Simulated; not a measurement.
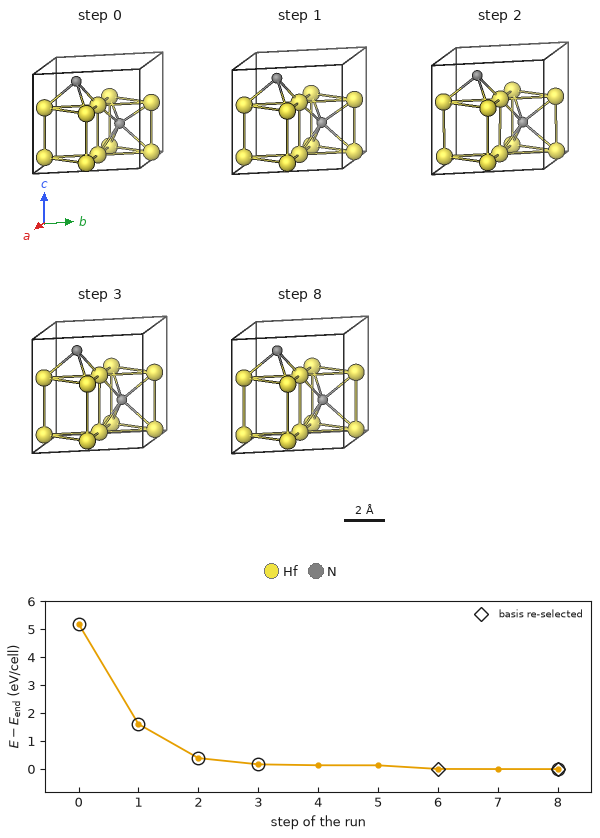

Frames of a relaxation of a crystal of Hf3N (built on the random type) (coarse preliminary run), marked on the history of the run. Style: ball-and-stick. Shown: the cell of the calculation, slightly off an axis.

Case: random cell with space group P6_3mc (No. 186).

Computed with DFT PBE, scalar-relativistic, plane waves, PAW.

Input file:
```yaml
crystal:
  lattice:
    - [5.69516841, 0.0, 0.0]
    - [-2.847584205, 4.9321605219, 0.0]
    - [0.0, 0.0, 5.0951407294]
  atoms:
    - { symbol: Hf, position: [0.5, 0.0, 0.0781243331] }
    - { symbol: Hf, position: [0.0, 0.5, 0.0781243331] }
    - { symbol: Hf, position: [0.5, 0.5, 0.0781243331] }
    - { symbol: Hf, position: [0.5, 0.0, 0.5781243331] }
    - { symbol: Hf, position: [0.0, 0.5, 0.5781243331] }
    - { symbol: Hf, position: [0.5, 0.5, 0.5781243331] }
    - { symbol: "N", position: [0.3333333333, 0.6666666667, 0.3564274461] }
    - { symbol: "N", position: [0.6666666667, 0.3333333333, 0.8564274461] }
basis:
  ecutwfc: 420
kpoints:
  mp_grid: { grid: [6, 6, 4] }
hamiltonian:
  xc: pbe
scf:
  occupations: { method: gaussian, width: 0.1 }
  lower_state_search: "off"
output:
  forces: true
  stress: true
  eigenvalues: true
relax:
  adjacent_minimum: "off"
  f_tol: 0.04
  max_steps: 70
  cell: { stress_tol: 0.4 }
```

Run as
```bash
dft run input.yaml --threads 1 --pin off --max-ram 2560MiB --backend cpu --events-out ev --progress --plain --runs-dir out
```

What happens along the run?

Answer. After 6 accepted moves (8 points after the start) the energy has fallen by 5.200 eV per cell of the calculation. The largest force component goes from 3.8 to 0.0044 eV/Å. The pressure goes from 43.79 to 0.04 GPa. At 2 points the geometry stayed and the basis and grid were re-selected for the new cell (energy shift of 0.131 eV per cell of the calculation at most each time). The largest moves relative to the cell, 0.12 Å, are those of N7 and N8. N7 goes along −c. By element the largest moves are N 0.12 Å, Hf 0.04 Å. The drawn cell changes as follows: a = b 5.695 → 5.974 Å (+4.9 %), c 5.095 → 5.845 Å (+14.7 %); the volume changes by +26.2 %. Some distances before and after: Hf1–Hf4 2.548 → 2.923 Å, Hf1–N8 1.995 → 2.261 Å, Hf1–Hf2 2.848 → 2.987 Å, Hf1–N7 2.171 → 2.260 Å. Among the angles between lasting bonds that change: Hf1–N8–Hf2 91.1° → 82.7°, Hf1–N8–Hf4 75.3° → 80.6°, Hf1–N8–Hf5 133.0° → 135.2°. The space group (tolerance 0.01 Å) goes from P6_3mc (No. 186) to P6_3/mmc (No. 194). Energy changes below include the shifts from bases selected anew. From step 0 to 1: N atoms move most (0.04 Å), volume +11.7 %, energy −3.587 eV per cell of the calculation. From step 1 to 2: N atoms move most (0.07 Å), volume +8.2 %, energy −1.218 eV per cell of the calculation. From step 2 to 3: Hf atoms move most (0.02 Å), volume +1.6 %, energy −0.224 eV per cell of the calculation. From step 3 to 8: volume +2.7 %, energy −0.170 eV per cell of the calculation.

Time and hardware: the PBE cell relaxation behind this (8 atoms in its input) took 2.7 min of wall time on one thread of Intel Xeon 6975P-C (Granite Rapids), with a peak memory of 0.62 GiB. The host was shared with other jobs. The program was a development build.
